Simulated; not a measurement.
# Band-structure calculation of AgI (part 2 of 2)

AgI (P6₃mc, 4 atoms in the cell); DFT, PBE, plane waves, PAW, no spin polarisation; cutoff 420 eV, 6×6×4 k-mesh, Fermi–Dirac smearing of 0.02 eV. The structure was built on a prototype by a generator. The geometry comes from this level: r2SCAN (a point of a series of strains). It belongs to a series of runs on one base structure; here: uniaxial_z strain +1.5%.

Geometry of the input (Å; fractional positions):
```
4.6509  0.0000  0.0000
-2.3254  4.0278  0.0000
0.0000  0.0000  7.7133
Ag 0.3333  0.6667  0.0020
Ag 0.6667  0.3333  0.5020
I  0.3333  0.6667  0.3730
I  0.6667  0.3333  0.8730
```

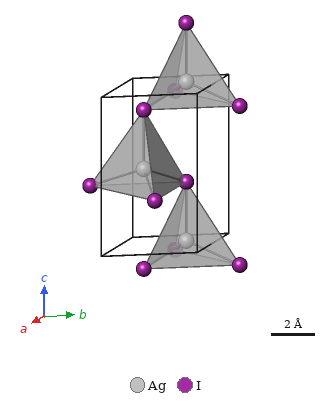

*The structure (polyhedral view of the cell of the calculation, seen slightly off an axis; polyhedra are completed across the faces of the cell). An atom can appear more than once, as a periodic image.*

### Log, continued
```
  k-point 2: bands = ["-84.3112", "-84.3112", "-47.8302", "-47.8302", "-47.8281", "-47.8281", "-47.8281", "-47.8281", "-38.6029", "-38.6029", "-38.6000", "-38.6000", "-38.6000", "-38.6000", "-38.5953", "-38.5953", "-38.5953", "-38.5953", "-6.3668", "-6.3668", "2.0614", "2.0614", "2.2215", "2.2215", "2.2215", "2.2215", "3.1965", "3.1965", "3.1965", "3.1965", "4.4396", "4.4396", "5.7093", "5.7093", "5.7093", "5.7093", "8.6994", "8.6994", "11.6702", "11.6702", "12.2351"]
  k-point 20: bands = ["-84.3112", "-84.3112", "-47.8301", "-47.8301", "-47.8281", "-47.8281", "-47.8281", "-47.8281", "-38.6029", "-38.6029", "-38.6001", "-38.6001", "-38.6000", "-38.6000", "-38.5953", "-38.5953", "-38.5953", "-38.5953", "-6.1702", "-6.1702", "2.1539", "2.1539", "2.2920", "2.2920", "2.5535", "2.5535", "3.1479", "3.1479", "3.3537", "3.3537", "3.4591", "3.4591", "4.3090", "4.3090", "4.9817", "4.9817", "9.9097", "9.9097", "11.7455", "11.7455", "11.9975"]
```

### File bands.tsv
```
# k_distance	band_0	band_1	band_2	band_3	band_4	band_5	band_6	band_7	band_8	band_9	band_10	band_11	band_12	band_13	band_14	band_15	band_16	band_17	band_18	band_19	band_20	band_21	band_22	band_23	band_24	band_25	band_26	band_27	band_28	band_29	band_30	band_31	band_32	band_33	band_34	band_35	band_36	band_37	band_38	band_39	band_40
# fermi_ev = 6.726731
# lock_threshold_ev = 1e-6
# [0, 0, 0] at k_distance = 0.000000
# [0.5, 0, 0] at k_distance = 0.779983
# [0.3333333333, 0.3333333333, 0] at k_distance = 1.230306
# [0, 0, 0.5] at k_distance = 2.218766
# [0.5, 0, 0.5] at k_distance = 2.998749
# [0.3333333333, 0.3333333333, 0.5] at k_distance = 3.449072
# levels_relative_to = fermi_ev
# free_energy_ev = -30208.008757
# largest_residual_norms_ev = 4.398e-4 4.348e-4 3.755e-4 4.012e-4 3.841e-4 4.186e-4 3.929e-4 4.371e-4 3.339e-4 3.857e-4 3.331e-4 3.671e-4 3.621e-4 3.849e-4 3.473e-4 3.755e-4 3.463e-4 3.686e-4 4.319e-4 5.398e-4 7.935e-4 9.061e-4 1.083e-3 1.131e-3 1.068e-3 1.311e-3 1.171e-3 1.354e-3 1.332e-3 1.349e-3 7.964e-4 1.400e-3 1.414e-3 4.434e-4 5.912e-4 1.215e-3 1.098e-3 1.339e-3 1.032e-3 1.629e-3 2.327e-3
0.000000	-91.037968	-91.037967	-54.556929	-54.556836	-54.554775	-54.554775	-54.554770	-54.554770	-45.329744	-45.329554	-45.326693	-45.326693	-45.326687	-45.326687	-45.322048	-45.322048	-45.322027	-45.322027	-13.213124	-12.968792	-4.609140	-4.567140	-4.567140	-4.518584	-4.425174	-4.425174	-3.574903	-3.574903	-3.498253	-3.498253	-3.425914	-1.331767	-1.331767	-0.752702	-0.685798	-0.685798	0.671280	2.058915	5.209201	5.209201	5.214878
0.779983	-91.037969	-91.037968	-54.556900	-54.556864	-54.554875	-54.554861	-54.554802	-54.554792	-45.329634	-45.329567	-45.326817	-45.326795	-45.326699	-45.326676	-45.322096	-45.322092	-45.321976	-45.321968	-12.960581	-12.879603	-4.665816	-4.567321	-4.434241	-4.307162	-4.216382	-4.137438	-3.559010	-3.504602	-3.458976	-3.454509	-3.247766	-3.085297	-2.704536	-2.286542	-1.642101	-1.310257	2.607024	3.001194	4.166434	5.052810	5.607443
1.230306	-91.037968	-91.037968	-54.556878	-54.556878	-54.554857	-54.554833	-54.554833	-54.554824	-45.329590	-45.329590	-45.326806	-45.326806	-45.326702	-45.326687	-45.322042	-45.322042	-45.322018	-45.322018	-12.898546	-12.898546	-4.582679	-4.356446	-4.356446	-4.206265	-4.202993	-4.202993	-3.584856	-3.584856	-3.575188	-3.567617	-3.123369	-3.123369	-2.999064	-2.084122	-2.084122	-1.850248	3.698297	3.698297	3.806157	6.073752	6.073752
2.218766	-91.037968	-91.037968	-54.556892	-54.556892	-54.554782	-54.554782	-54.554782	-54.554782	-45.329658	-45.329658	-45.326697	-45.326697	-45.326697	-45.326697	-45.322045	-45.322045	-45.322045	-45.322045	-13.093557	-13.093557	-4.665285	-4.665285	-4.505198	-4.505198	-4.505198	-4.505198	-3.530187	-3.530187	-3.530187	-3.530187	-2.287160	-2.287160	-1.017404	-1.017404	-1.017404	-1.017404	1.972623	1.972623	4.943431	4.943431	5.508403
2.998749	-91.037968	-91.037968	-54.556877	-54.556877	-54.554860	-54.554860	-54.554795	-54.554795	-45.329598	-45.329598	-45.326796	-45.326796	-45.326687	-45.326687	-45.322090	-45.322090	-45.321968	-45.321968	-12.918926	-12.918926	-4.753682	-4.753682	-4.305384	-4.305384	-4.265301	-4.265301	-3.488479	-3.488479	-3.409004	-3.409004	-3.288462	-3.288462	-1.845582	-1.845582	-1.793543	-1.793543	2.576145	2.576145	4.265104	4.265104	6.588984
3.449072	-91.037968	-91.037968	-54.556877	-54.556877	-54.554840	-54.554840	-54.554832	-54.554832	-45.329596	-45.329596	-45.326800	-45.326800	-45.326691	-45.326691	-45.322043	-45.322043	-45.322020	-45.322020	-12.896930	-12.896930	-4.572837	-4.572837	-4.434763	-4.434763	-4.173190	-4.173190	-3.578820	-3.578820	-3.373013	-3.373013	-3.267668	-3.267668	-2.417766	-2.417766	-1.745080	-1.745080	3.182995	3.182995	5.018818	5.018818	5.270759
```

### File rho_z.tsv
```
# z_ang	rho[e/angstrom^3]
# format = dft-planar-average/11
# lattice	4.650871736	0.000000000	0.000000000
# lattice	-2.325435868	4.027773073	0.000000000
# lattice	0.000000000	0.000000000	7.713286081
# sites	4
# site	47	0.000000000	2.685182049	0.015716704
# site	47	2.325435868	1.342591024	3.872359745
# site	53	0.000000000	2.685182049	2.876765576
# site	53	2.325435868	1.342591024	6.733408617
0.000000	1.112388e0
0.142839	1.027015e0
0.285677	8.333504e-1
0.428516	5.929642e-1
0.571355	3.714527e-1
0.714193	2.108877e-1
0.857032	1.189286e-1
0.999870	7.546953e-2
1.142709	5.625163e-2
1.285548	4.960545e-2
1.428386	5.157420e-2
1.571225	6.037815e-2
1.714064	7.660034e-2
1.856902	1.007303e-1
1.999741	1.338678e-1
2.142579	1.777308e-1
2.285418	2.608009e-1
2.428257	4.210719e-1
2.571095	6.347548e-1
2.713934	8.257512e-1
2.856773	9.282678e-1
2.999611	9.212671e-1
3.142450	8.428443e-1
3.285289	7.756357e-1
3.428127	8.005418e-1
3.570966	9.276291e-1
3.713804	1.066427e0
3.856643	1.112388e0
3.999482	1.027015e0
4.142320	8.333504e-1
4.285159	5.929642e-1
4.427998	3.714527e-1
4.570836	2.108877e-1
4.713675	1.189286e-1
4.856513	7.546953e-2
4.999352	5.625163e-2
5.142191	4.960545e-2
5.285029	5.157420e-2
5.427868	6.037815e-2
5.570707	7.660034e-2
5.713545	1.007303e-1
5.856384	1.338678e-1
5.999223	1.777308e-1
6.142061	2.608009e-1
6.284900	4.210719e-1
6.427738	6.347548e-1
6.570577	8.257512e-1
6.713416	9.282678e-1
6.856254	9.212671e-1
6.999093	8.428443e-1
7.141932	7.756357e-1
7.284770	8.005418e-1
7.427609	9.276291e-1
7.570447	1.066427e0
```

### File v_z.tsv
```
# z_ang	v_es[eV]	v_tot[eV]
# format = dft-planar-average/11
# xc	pbe
# density_cutoff_ev	1680
# datasets	Ag=:simpson_from_first_knot:soft	I=:simpson_from_first_knot:soft
# lattice	4.650871736	0.000000000	0.000000000
# lattice	-2.325435868	4.027773073	0.000000000
# lattice	0.000000000	0.000000000	7.713286081
# sites	4
# site	47	0.000000000	2.685182049	0.015716704
# site	47	2.325435868	1.342591024	3.872359745
# site	53	0.000000000	2.685182049	2.876765576
# site	53	2.325435868	1.342591024	6.733408617
0.000000	2.515612e0	-8.004276e0
0.142839	3.451714e0	-6.573720e0
0.285677	4.402149e0	-4.982991e0
0.428516	5.435399e0	-3.190768e0
0.571355	6.560066e0	-1.238066e0
0.714193	7.707474e0	7.656673e-1
0.857032	8.775252e0	2.641327e0
0.999870	9.613028e0	4.171395e0
1.142709	1.010960e1	5.108347e0
1.285548	1.034690e1	5.416662e0
1.428386	1.039986e1	5.326528e0
1.571225	1.025882e1	4.995567e0
1.714064	9.880704e0	4.275665e0
1.856902	9.160280e0	3.010115e0
1.999741	8.145704e0	1.399585e0
2.142579	7.124255e0	-2.383215e-1
2.285418	6.370901e0	-1.635270e0
2.428257	5.976687e0	-2.647012e0
2.571095	5.850340e0	-3.316139e0
2.713934	5.776541e0	-3.841643e0
2.856773	5.460828e0	-4.556307e0
2.999611	4.662930e0	-5.728342e0
3.142450	3.511094e0	-7.214773e0
3.285289	2.365890e0	-8.593308e0
3.428127	1.565119e0	-9.493490e0
3.570966	1.334732e0	-9.683163e0
3.713804	1.713211e0	-9.132535e0
3.856643	2.515612e0	-8.004276e0
3.999482	3.451714e0	-6.573720e0
4.142320	4.402149e0	-4.982991e0
4.285159	5.435399e0	-3.190768e0
4.427998	6.560066e0	-1.238066e0
4.570836	7.707474e0	7.656673e-1
4.713675	8.775252e0	2.641327e0
4.856513	9.613028e0	4.171395e0
4.999352	1.010960e1	5.108347e0
5.142191	1.034690e1	5.416662e0
5.285029	1.039986e1	5.326528e0
5.427868	1.025882e1	4.995567e0
5.570707	9.880704e0	4.275665e0
5.713545	9.160280e0	3.010115e0
5.856384	8.145704e0	1.399585e0
5.999223	7.124255e0	-2.383215e-1
6.142061	6.370901e0	-1.635270e0
6.284900	5.976687e0	-2.647012e0
6.427738	5.850340e0	-3.316139e0
6.570577	5.776541e0	-3.841643e0
6.713416	5.460828e0	-4.556307e0
6.856254	4.662930e0	-5.728342e0
6.999093	3.511094e0	-7.214773e0
7.141932	2.365890e0	-8.593308e0
7.284770	1.565119e0	-9.493490e0
7.427609	1.334732e0	-9.683163e0
7.570447	1.713211e0	-9.132535e0
```

### Key numbers

| quantity | value |
| --- | --- |
| outcome | converged |
| space group (tolerance 0.01 Å) | P6₃mc (186) |
| electrons treated | 72 |
| free energy | −30208.0088 eV |
| Fermi energy | 6.727 eV |
| gap on the k-point mesh | 1.36 eV |
| pressure | 0.21 GPa |
| largest force (length of the vector) | 0.003 eV/Å |
| hardware | 4 threads of Arm Neoverse V1, 24 GiB of memory available, shared host |
| wall time | 6.1 s (CPU time 23 s) |
| peak memory | 0.47 GiB |

Spin-orbit coupling is left out, which matters for I.
